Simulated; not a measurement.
System: AlN.

Method: relaxed lattice of one prototype by several density functionals, zero stress, symmetry kept, spin-unpolarised plane waves.

prototype wurtzite; atoms in cell 4; periodic directions 3.

What does the calculation give for the volume per atom by functional? The cases: HSE06; LDA; PBE; r2SCAN; PBEsol.

The least value, 10.211 Å³, is that of LDA, and the largest, 10.645 Å³, that of PBE.

```
functional  volume per atom (Å³)  lattice constant a (Å)  lattice constant c (Å)
     HSE06                10.371                   3.105                   4.968
       LDA                10.211                   3.089                   4.943
       PBE                10.645                   3.130                   5.018
    r2SCAN                10.403                   3.107                   4.979
    PBEsol                10.462                   3.114                   4.984
```

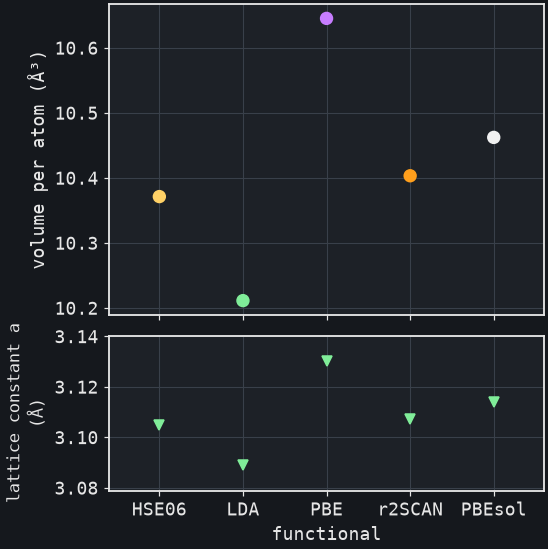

Time and hardware: 5 timed runs behind this (inputs of 4 atoms) took 8.2 to 36 s of wall time each (median 14 s), on 4 threads of Intel Xeon Platinum 8259CL (Skylake/Cascade Lake). The hosts were shared, so the times are rough. The program was a development build.
